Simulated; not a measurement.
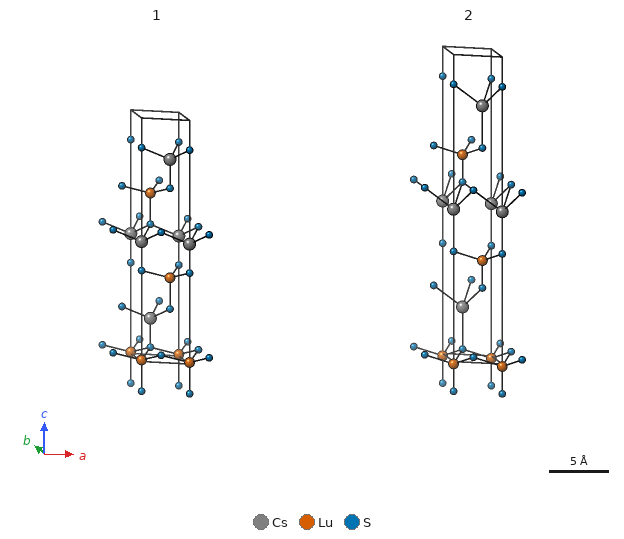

Two geometries of a crystal of CsLuS₂ (built on the InAgSe2-160 type type), drawn at one scale. One is the start of a relaxation, the other its converged end. The picture is a ball-and-stick view of the conventional cell (3 times the calculation's cell), seen slightly off an axis. Lengths and directions refer to the drawn axes.

Level of theory: DFT, PBEsol, plane waves, PAW. (plane-wave cutoff 420 eV; k-point mesh 6 × 6 × 6; occupations fermi dirac; smearing width 0.03 eV; no spin polarisation; cell and atoms relaxed; force threshold 0.01 eV/Å; at most 120 steps)

> Which one is relaxed?

Structure 2 is the relaxed one. The atom that moves furthest relative to the cell is an S atom (0.66 Å along +c). Largest moves by element: S 0.66 Å, Lu 0.38 Å, Cs 0.10 Å. The volume changes by +29.5 %, with a = b 4.277 → 4.335 Å (+1.4 %), c 20.956 → 26.410 Å (+26.0 %). Near-neighbour distances that change, for instance: Cs–S 2.494 → 3.628 Å, Cs–S 2.702 → 3.168 Å, Lu–S 2.692 → 2.358 Å, Lu–S 2.567 → 2.652 Å. Bond angles that change, for instance: S–Cs–S 104.6° → 86.4°, Cs–S–Cs 104.6° → 86.4°, Cs–S–Lu 114.0° → 127.8°. The space group stays R3m (No. 160). Over 12 accepted moves (14 points after the start) the energy falls by 972 meV per atom. The largest force component goes from 5.2 to 0.0008 eV/Å. Pressure: 13.94 GPa at the start and 0.00 GPa at the end. The SCF was repeated twice at an unchanged geometry on a basis and grid sized afresh for the cell, which shifted the energy by 6.8 meV per atom at most. The run took 3.6 min on 2 threads of Arm Neoverse N1, on a shared host, peak memory 0.47 GiB.
